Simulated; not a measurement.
# Ga$_{2}$O$_{3}$: what the fields show

The calculation's input:

```
crystal:
  lattice:
    - [2.9909457806, 0.0, 0.0]
    - [-1.4954728903, 2.5902350273, 0.0]
    - [0.0, 0.0, 6.8458074855]
  atoms:
    - { symbol: Ga, position: [0.3333333333, 0.6666666667, 0.2039192948] }
    - { symbol: Ga, position: [0.6666666667, 0.3333333333, 0.7960807052] }
    - { symbol: O, position: [0.0, 0.0, 0.0] }
    - { symbol: O, position: [0.3333333333, 0.6666666667, 0.691599072] }
    - { symbol: O, position: [0.6666666667, 0.3333333333, 0.308400928] }
kpoints:
  mp_grid: { grid: [6, 6, 2] }
  band_path:
    path:
      - [0.0, 0.0, 0.0]
      - [0.5, 0.0, 0.0]
      - [0.3333333333, 0.3333333333, 0.0]
      - [0.0, 0.0, 0.5]
      - [0.5, 0.0, 0.5]
      - [0.3333333333, 0.3333333333, 0.5]
    npoints: 1
hamiltonian:
  xc: hse06
scf:
  occupations: { method: fixed }
  n_extra_bands: 5
output:
  forces: true
  stress: true
  eigenvalues: true
  write_density: true
  write_potential: true
  elf: true
  volumetric_format: npy
```

Below, planes, directions and counts refer to the conventional cell (a = 2.99 Å, b = 2.99 Å, c = 6.85 Å, α = 90.00°, β = 90.00°, γ = 120.00°).

Space group P-3m1; started from the A-type La2O3 prototype, which need not be the ambient phase.

Level of theory: DFT, HSE06, plane waves, PAW.

The density is the valence pseudo-density of a PAW calculation; it isn't the true density close to the nuclei.

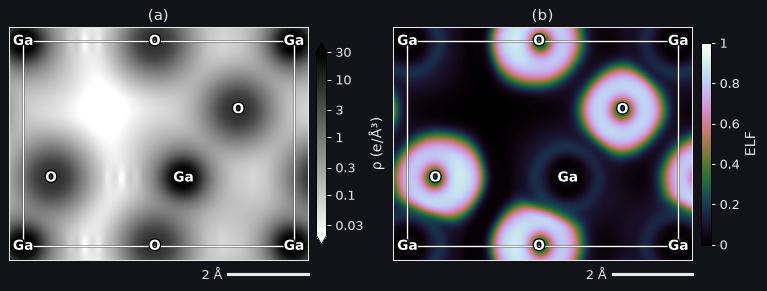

Figure 1. (a) valence pseudo-density; (b) ELF on the (110) plane of the conventional cell.

Describe what can be read from this map.

Atoms in the plane: Ga and O. Ga–O (1.87 Å): the density is about 0.8 e/Å³ at the midpoint; the ELF peaks at about 0.85 in the valence shell of O, 0.6 Å from its nucleus, and is about 0.40 at the midpoint. Between the atoms the lowest density in this plane is 0.009 e/Å³. The ELF also peaks beside O, away from the bonds: lone-pair regions.

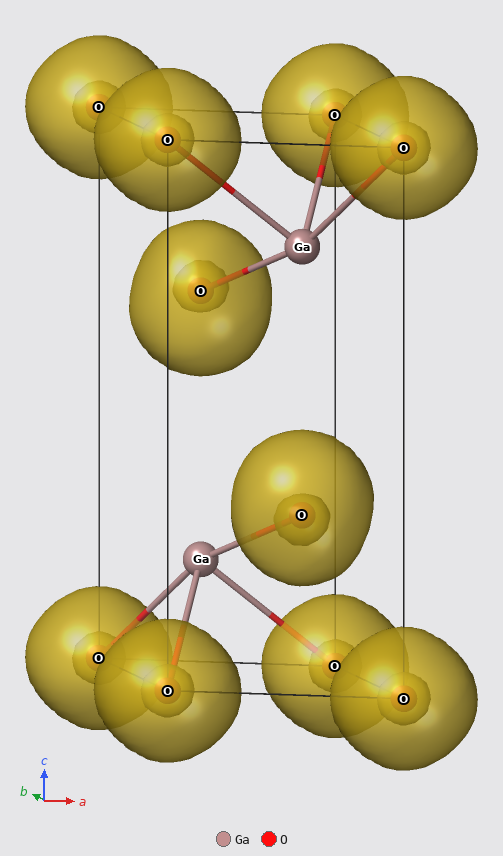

Figure 2. Isosurface of the electron localisation function at 0.65 (yellow), seen slightly off an axis. Only the valence region is drawn (cores and ρ < 0.01 e/Å³ removed). Sticks mark near contacts.

What do the ELF domains correspond to?

The surface consists of three regions wrapped around O (the valence shell of each), counted in one cell of 5 atoms. Any copies at cell faces, edges or corners count once.

Does the calculation make it a metal, or give it a gap?

It is gapped, with a Kohn–Sham gap of 4.2 eV at the computed k-points (the band edges may lie off the mesh, which would make the gap smaller).

Run time: the HSE06 single point behind this (5 atoms in its input) took 31 s on one NVIDIA H100 GPU, with 2 threads of AMD EPYC 7R13 (Zen 3). The host was shared, and the program was a development build.
